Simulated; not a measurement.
**Band-structure calculation, with input and output: CsPbCl₃ (part 1 of 2)**

- system: CsPbCl₃ (5 atoms in the cell)
- method: DFT, PBE with spin-orbit coupling, plane waves, PAW

The structure was built on a prototype by a generator; it need not be a known phase. The geometry comes from this level: r2SCAN.

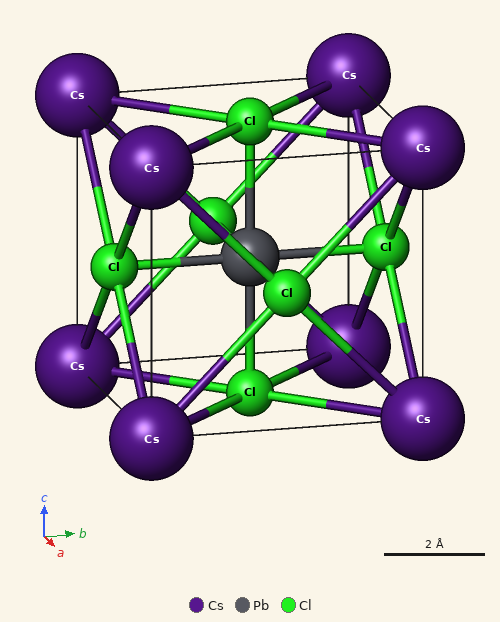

Fig. 1: The input geometry (ball-and-stick view of the cell of the calculation, seen slightly off an axis).

Results in brief

| quantity | value |
| --- | --- |
| outcome | converged |
| space group (tolerance 0.01 Å) | Pm-3m (221) |
| electrons treated | 44 |
| free energy | −20865.9982 eV |
| Fermi energy | 3.573 eV |
| gap on the k-point mesh | 0.86 eV |
| net moment of the cell | 0.00 μB |
| integrated absolute moment | 0.00 μB |
| pressure | 0.70 GPa |
| largest force (length of the vector) | under 0.001 eV/Å |
| hardware | 4 threads of Intel Xeon (Granite Rapids), 64 GiB of memory available, shared host |
| wall time | 5.7 s (CPU time 19 s) |
| peak memory | 1.1 GiB |

The input
```yaml
crystal:
  lattice:
    - [5.6770717179, 0.0, 0.0]
    - [0.0, 5.6770717179, 0.0]
    - [0.0, 0.0, 5.6770717179]
  atoms:
    - { symbol: Cs, position: [0.0, 0.0, 0.0] }
    - { symbol: Pb, position: [0.5, 0.5, 0.5] }
    - { symbol: Cl, position: [0.5, 0.5, 0.0] }
    - { symbol: Cl, position: [0.5, 0.0, 0.5] }
    - { symbol: Cl, position: [0.0, 0.5, 0.5] }
kpoints:
  mp_grid: { grid: [4, 4, 4] }
  band_path:
    path: [[0.0, 0.0, 0.0], [0.0, 0.5, 0.0], [0.5, 0.5, 0.0], [0.5, 0.5, 0.5]]
    npoints: 1
hamiltonian:
  xc: pbe
scf:
  occupations: { method: fixed }
  n_extra_bands: 10
magnetization:
  noncollinear: true
  spin_orbit: true
output:
  forces: true
  stress: true
  eigenvalues: true
  write_density: true
  write_potential: true
  elf: true
  volumetric_format: npy
```

Launch command:
```bash
dft run input.yaml --threads 4 --pin off --max-ram 7372MiB --backend cpu --events-out ev --progress --plain --runs-dir out
```

What the program printed
```
scf.n_extra_bands = 10 over 44 filled bands (N_el = 44.0): the run solves 54 bands
Engine: dft, x86_64-unknown-linux-gnu
Pseudopotentials: kind: paw_fr
Pseudopotential: Cs, paw_fr, valence charge 9, recommended cutoff 420 eV (normal), Cs.paw#standard-fr
Pseudopotential: Pb, paw_fr, valence charge 14, recommended cutoff 420 eV (normal), Pb.paw#standard-fr
Pseudopotential: Cl, paw_fr, valence charge 7, recommended cutoff 420 eV (normal), Cl.paw#standard-fr
Functional definition: PBE
  parameter kappa = 0.804
  parameter beta = 0.06672455060314922
  exchange = pbe_x(kappa = kappa, mu = beta*pi^2/3)
  correlation = pbe_c(beta = beta)
non-collinear run that drives no moment, with spin-orbit: no starting moment large enough to seed its density (crystal.atoms[].spin), no starting occupations that ask for one, no magnetisation constraint and no magnetic field, so the semilocal B_xc is pinned to zero
Crystal: 5 atoms, lattice volume = 182.967 Å³
Basis set: ecut = 420 eV, 3575 PW (Γ), exchange–correlation on 80×80×80 points (8 copies of the dense FFT grid, shifted against one another)
Bands: 54, of which v1, the nominal top of the filled ones, is band 44 counted from 1 (43 counted from 0)
Symmetry: 48 space group operations + 48 with time reversal
Magnetic group: BNS 221.93 (UNI 1595), of the structure as read, at distance tolerance 5.7e-5 Å
k-points: 10 of 64
Projection manifold: j_resolved (fully-relativistic pseudo-atomic orbitals)
Non-local potential: Cs, projectors of the file, l = 0: 3, l = 1: 4, l = 2: 4, l = 3: 4
Non-local potential: Pb, projectors of the file, l = 0: 2, l = 1: 4, l = 2: 4, l = 3: 4
Non-local potential: Cl, projectors of the file, l = 0: 2, l = 1: 4, l = 2: 4
PAW form: soft (Blöchl's): semilocal exchange-correlation on the pseudo side does not see the compensation charge
PAW one-centre angular grid: Cs, 194 points (default); XC on 64 Gauss nodes
PAW one-centre angular grid: Pb, 590 points (default); XC on 96 Gauss nodes
PAW one-centre angular grid: Cl, 110 points (default); XC on 64 Gauss nodes
Initial density: superposition of atomic densities (chi_scale 0.1, normalization cell, long waves kept (reshape's long-wave potential 0.01 eV rms))
Initial wavefunctions: pseudopotential atomic-orbital guess
Functional: x = pbe(κ = 0.804, μ = 0.2195149727645171), c = pbe(β = 0.06672455060314922)
SCF iter   1: F=—  HF=-20867.080185 eV  |F-HF|=—  |Δ(HF+E_count)|=         —  Δρ=2.22e-2  dr2=2.19e0  dr2_m=0.00e0 (ungated)  ethr=3.10e-3  |M|=0.00e0 ∫|m|=0.00e0 μB  |m|>n=0.0e0 m-floor=0.0e0 τ_xc=0.0e0  β_m=0.30  ⟨swp⟩=8.3  Hψ=1150  notcnv=0  defer=60
preconditioner: auto → Resta (q_TF=auto, 2.151 Å⁻¹)  ε∞=3.0  [insulator: Δε(μ)=0.737 eV  Ē_g=11.916 eV  n_scr=26 (ndim 8)  ℏωp=16.9 eV  f_vac=0.016  ε∞_Penn≈3.0]
spin=Noncollinear: Resta preconditioning applied to the charge; magnetization (m_x, m_y, m_z) channels mix plain (no charge-response kernel on spin).
SCF iter   2: F=—  HF=-20866.584081 eV  |F-HF|=—  |Δ(HF+E_count)|=   4.96e-1  Δρ=1.50e-2  dr2=1.20e0  dr2_m=0.00e0 (ungated)  ethr=3.10e-3  |M|=0.00e0 ∫|m|=0.00e0 μB  |m|>n=0.0e0 m-floor=0.0e0 τ_xc=0.0e0  β_m=0.65  ⟨swp⟩=3.7  Hψ=408  notcnv=0  defer=54
SCF iter   3: F=—  HF=-20866.005426 eV  |F-HF|=—  |Δ(HF+E_count)|=   5.79e-1  Δρ=3.34e-3  dr2=4.42e-2  dr2_m=0.00e0 (ungated)  ethr=2.73e-3  |M|=0.00e0 ∫|m|=0.00e0 μB  |m|>n=0.0e0 m-floor=0.0e0 τ_xc=0.0e0  β_m=0.73  ⟨swp⟩=5.1  Hψ=629  notcnv=0  defer=56
SCF iter   4: F=—  HF=-20865.997026 eV  |F-HF|=—  |Δ(HF+E_count)|=   8.40e-3  Δρ=1.39e-3  dr2=4.96e-3  dr2_m=0.00e0 (ungated)  ethr=1.01e-4  |M|=0.00e0 ∫|m|=0.00e0 μB  |m|>n=0.0e0 m-floor=0.0e0 τ_xc=0.0e0  β_m=0.86  ⟨swp⟩=3.9  Hψ=515  notcnv=0  defer=56
SCF iter   5: F=—  HF=-20865.998154 eV  |F-HF|=—  |Δ(HF+E_count)|=   1.13e-3  Δρ=2.22e-4  dr2=1.02e-4  dr2_m=0.00e0 (ungated)  ethr=1.13e-5  |M|=0.00e0 ∫|m|=0.00e0 μB  |m|>n=0.0e0 m-floor=0.0e0 τ_xc=0.0e0  β_m=0.93  ⟨swp⟩=3.4  Hψ=545  notcnv=0  defer=56
SCF iter   6: F=—  HF=-20865.998299 eV  |F-HF|=—  |Δ(HF+E_count)|=   1.46e-4  Δρ=5.71e-5  dr2=7.09e-6  dr2_m=0.00e0 (ungated)  ethr=2.31e-7  |M|=0.00e0 ∫|m|=0.00e0 μB  |m|>n=0.0e0 m-floor=0.0e0 τ_xc=0.0e0  β_m=0.92  ⟨swp⟩=2.5  Hψ=478  notcnv=0  defer=56
SCF iter   7: F=—  HF=-20865.998228 eV  |F-HF|=—  |Δ(HF+E_count)|=   7.19e-5  Δρ=1.21e-5  dr2=2.38e-7  dr2_m=0.00e0 (ungated)  ethr=1.61e-8  |M|=0.00e0 ∫|m|=0.00e0 μB  |m|>n=0.0e0 m-floor=0.0e0 τ_xc=0.0e0  β_m=0.94  ⟨swp⟩=2.0  Hψ=476  notcnv=0  defer=56
SCF iter   8: F=-20865.998228 eV  HF=-20865.998228 eV  |F-HF|=8.88e-9  |Δ(HF+E_count)|=   2.97e-7  Δρ=1.83e-6  dr2=7.31e-9  dr2_m=0.00e0 (ungated)  ethr=2.27e-10  |M|=0.00e0 ∫|m|=0.00e0 μB  |m|>n=0.0e0 m-floor=0.0e0 τ_xc=0.0e0  ⟨swp⟩=24.3  Hψ=2721  notcnv=0
SCF 1 converged in 8 iterations: F = -20865.998228 eV  dr2 = 7.31e-9
  greatest PAW one-centre occupation: 0.981 electrons in one spin orbital (limit 2), on the Pb atom at site 1 (counted from 0), in its partial waves of l = 2
NSCF: frozen V_eff on 4 k-points
SCF converged after 8 iterations
Magnetization: |M| = 0.0000 μB,  M = (+0.0000, +0.0000, +0.0000) μB
Absolute magnetization: 0.0000 μB (∫|m|)
  site 0: m = (+0.0000, +0.0000, +0.0000) μB, |m| = 0.0000 μB  (R = 1.66 Å)
  site 1: m = (+0.0000, +0.0000, +0.0000) μB, |m| = 0.0000 μB  (R = 1.17 Å)
  site 2: m = (+0.0000, +0.0000, +0.0000) μB, |m| = 0.0000 μB  (R = 1.17 Å)
  site 3: m = (+0.0000, +0.0000, +0.0000) μB, |m| = 0.0000 μB  (R = 1.17 Å)
  site 4: m = (+0.0000, +0.0000, +0.0000) μB, |m| = 0.0000 μB  (R = 1.17 Å)
Free energy (F): -20865.998228 eV
Harris-Foulkes:  -20865.998228 eV  (|F-HF|=8.88e-9)
Internal energy: -20865.998228 eV  (E = F + TS)
E sigma→0 (E₀):  -20865.998228 eV
Fermi energy:    3.572662 eV
--- Per-component energies (eV) ---
  E_band       = -247.703088
  E_kinetic    = 912.539916
  E_local      = -2713.689662  (includes V_loc(G=0)·N_el)
  E_nonlocal   = 466.125270
  E_hartree    = 1027.106109
  E_xc         = -717.774149
  E_vxc        = -626.248423  (∫ρ·V_xc dr)
  E_paw        = -17490.323901  (= ΣΔE_a)
  E_vpaw       = -340.640984  (= ΣTr[D̂ρ^β])
  E_aug_tail   = 0.000321  (compensation charges beyond the density's cutoff)
  E_ewald      = -2349.982131
  E_smearing   = -0.000000  (= −TS)
  E_closure    = 0.000000  (closes the sum)
  Σ components = -20865.998228   (vs F -20865.998228, Δ=0.00e0)
--- Forces (eV/Å), atoms counted from 1 ---
  atom   1  Cs    -0.00000000    -0.00000000     0.00000000
  atom   2  Pb     0.00000000    -0.00000000     0.00000000
  atom   3  Cl    -0.00000000     0.00000000     0.00000000
  atom   4  Cl    -0.00000000    -0.00000000     0.00000000
  atom   5  Cl     0.00000000    -0.00000000     0.00000000
  max |Σ_I F_I| component: 2.11e-28 eV/Å
--- Stress (GPa, compression-positive) ---
        0.704887      -0.000000      -0.000000
       -0.000000       0.704887       0.000000
        0.000000       0.000000       0.704887
  P = ⅓ Tr σ = 0.7049 GPa (7.049 kbar)
--- Band table (eV; the first three rows and the last of 10) ---
  k-point 0: bands = ["-17.6035", "-17.6035", "-14.3641", "-14.3641", "-14.3641", "-14.3641", "-11.9865", "-11.9865", "-11.9865", "-11.9865", "-11.7455", "-11.7455", "-11.2774", "-11.2774", "-10.4326", "-10.4326", "-10.4326", "-10.4326", "-5.5488", "-5.5488", "-3.9316", "-3.9316", "-3.9316", "-3.9316", "-2.8902", "-2.8902", "-1.0379", "-1.0379", "-0.6703", "-0.6703", "-0.6703", "-0.6703", "1.1643", "1.1643", "1.1643", "1.1643", "1.1758", "1.1758", "1.2219", "1.2219", "1.3237", "1.3237", "1.3237", "1.3237", "7.0707", "7.0707", "8.0828", "8.0828", "8.0828", "8.0828", "8.2916", "8.2916", "8.9653", "8.9653"]
  k-point 1: bands = ["-17.6027", "-17.6027", "-14.3641", "-14.3641", "-14.3553", "-14.3553", "-11.9864", "-11.9864", "-11.9388", "-11.9388", "-11.7460", "-11.7460", "-11.2049", "-11.2049", "-10.5954", "-10.5954", "-10.4318", "-10.4318", "-5.5443", "-5.5443", "-3.9249", "-3.9249", "-3.9205", "-3.9205", "-3.4244", "-3.4244", "-0.8968", "-0.8968", "-0.6384", "-0.6384", "0.1983", "0.1983", "1.1033", "1.1033", "1.1202", "1.1202", "1.1683", "1.1683", "1.1754", "1.1754", "1.2695", "1.2695", "1.3697", "1.3697", "7.3632", "7.3632", "7.7342", "7.7342", "8.4632", "8.4632", "8.4815", "8.4815", "9.0712", "9.0712"]
  k-point 2: bands = ["-17.6018", "-17.6018", "-14.3642", "-14.3642", "-14.3466", "-14.3466", "-11.9864", "-11.9864", "-11.8906", "-11.8906", "-11.7466", "-11.7466", "-10.9910", "-10.9910", "-10.9004", "-10.9004", "-10.4310", "-10.4310", "-5.5399", "-5.5399", "-3.9193", "-3.9193", "-3.9093", "-3.9093", "-3.7579", "-3.7579", "-0.8450", "-0.8450", "-0.6053", "-0.6053", "0.6452", "0.6452", "1.0404", "1.0404", "1.0777", "1.0777", "1.1339", "1.1339", "1.1536", "1.1536", "1.2104", "1.2104", "2.0105", "2.0105", "6.2503", "6.2503", "8.2810", "8.2810", "8.7718", "8.7718", "8.9359", "8.9359", "9.2144", "9.2144"]
  k-point 9: bands = ["-17.5991", "-17.5991", "-14.3376", "-14.3376", "-14.3376", "-14.3376", "-11.7897", "-11.7897", "-11.7897", "-11.7897", "-11.7489", "-11.7489", "-10.9101", "-10.9101", "-10.8914", "-10.8914", "-10.8914", "-10.8914", "-5.5803", "-5.5803", "-5.0948", "-5.0948", "-3.9863", "-3.9863", "-3.9863", "-3.9863", "0.6367", "0.6367", "0.6393", "0.6393", "0.6393", "0.6393", "1.0407", "1.0407", "1.0407", "1.0407", "1.5357", "1.5357", "1.6024", "1.6024", "1.6024", "1.6024", "3.5727", "3.5727", "4.4288", "4.4288", "6.0834", "6.0834", "6.0834", "6.0834", "8.8297", "8.8297", "9.1248", "9.1248"]
```

File rho_z.tsv
```
# z_ang	rho[e/angstrom^3]	m_x[e/angstrom^3]	m_y[e/angstrom^3]	m_z[e/angstrom^3]	m_norm[e/angstrom^3]
# format = dft-planar-average/11
# lattice	5.677071718	0.000000000	0.000000000
# lattice	0.000000000	5.677071718	0.000000000
# lattice	0.000000000	0.000000000	5.677071718
# sites	5
# site	55	0.000000000	0.000000000	0.000000000
# site	82	2.838535859	2.838535859	2.838535859
# site	17	2.838535859	2.838535859	0.000000000
# site	17	2.838535859	0.000000000	2.838535859
# site	17	0.000000000	2.838535859	2.838535859
0.000000	2.851187e-1	0.000000e0	0.000000e0	0.000000e0	0.000000e0
0.141927	2.848578e-1	0.000000e0	0.000000e0	0.000000e0	0.000000e0
0.283854	2.795786e-1	0.000000e0	0.000000e0	0.000000e0	0.000000e0
0.425780	2.605581e-1	0.000000e0	0.000000e0	0.000000e0	0.000000e0
0.567707	2.244219e-1	0.000000e0	0.000000e0	0.000000e0	0.000000e0
0.709634	1.778887e-1	0.000000e0	0.000000e0	0.000000e0	0.000000e0
0.851561	1.320190e-1	0.000000e0	0.000000e0	0.000000e0	0.000000e0
```
